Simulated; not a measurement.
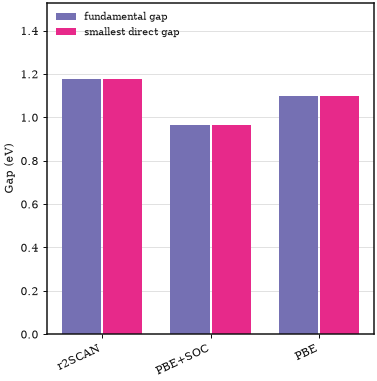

Gaps of Te2Mo (slab), 6 atoms in the cell, bilayer, stacking AB' type, at several levels of theory on one cell (plane waves and PAW; edges over the mesh and the special points).

### How does the gap depend on the level, and does its kind change?

In rising order: PBE+SOC 0.96 eV, PBE 1.10 eV and r2SCAN 1.18 eV. It is direct at every level.

Cost: 3 timed runs behind this (inputs of 6 atoms) took 16 s to 1.9 min of wall time each, on 4 threads of Arm Neoverse V1. The hosts were shared, so the times are rough. The program was a development build.
